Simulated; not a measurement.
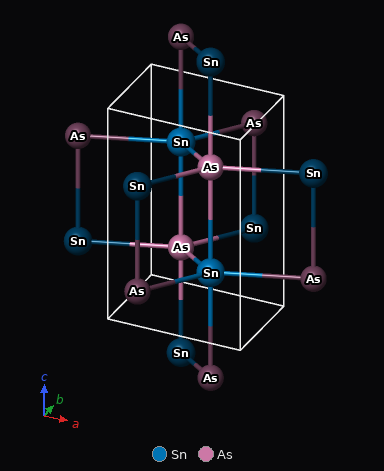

Structure drawing (ball-and-stick), viewed slightly off an axis. The conventional unit cell is drawn as a box. The bonded neighbours beyond the faces are included, in fainter colours. Cell: a = 4.87 Å, b = 4.87 Å, c = 5.77 Å, α = 90.00°, β = 90.00°, γ = 120.00°.

The cell started as a structure type filled with these elements by a generator (whether the compound takes this form wasn't checked). Earlier steps of the study, as a rule a relaxation of our own, may have changed the cell and positions, so they can lie some per cent off the listed ones. The program was used for an electronic-structure calculation on it.

Question: Explain the picture.

Answer: Formula: SnAs. Space group P6_3/mmc (No. 194), lattice primitive hexagonal. With Z = 2, the cell contains 2 Sn, 2 As. About every Sn there are five As in a trigonal bipyramidal arrangement at about 2.8 to 2.9 Å. Each As atom has five Sn in a trigonal bipyramidal arrangement at about 2.8 to 2.9 Å around it. The bonds build a three-dimensional framework.

Setup: unnamed code, DFT PBE, scalar-relativistic, plane waves, PAW; plane waves up to 420 eV, 12×12×8 k-points, Gaussian smearing of 0.1 eV, no spin polarisation.

Question: What does the calculation say: metal or gapped?

Answer: No gap: in this calculation bands cross the Fermi level.

Question: How are the electrons shared out in a Bader analysis?

Answer: Sn +0.65 e; As -0.65 e.

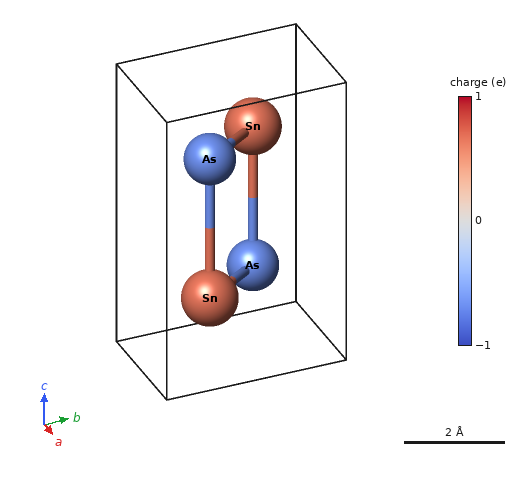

The atoms coloured by those charges. The run's cell of 4 atoms is drawn.

Question: Does the calculation find this structure at rest?

Answer: Yes. All forces vanish to within 0.01 eV/Å. The pressure is 0.0 GPa, close to zero.

A run of the PBE single point behind this (4 atoms in its input) took 86 s on one thread of Arm Neoverse V2, with a peak memory of 0.71 GiB. Command: `dft run input.yaml --threads 1 --pin off --max-ram 2560MiB --backend cpu --events-out ev --progress --plain --runs-dir out`. The host was shared, so the time is rough. The program was a development build.
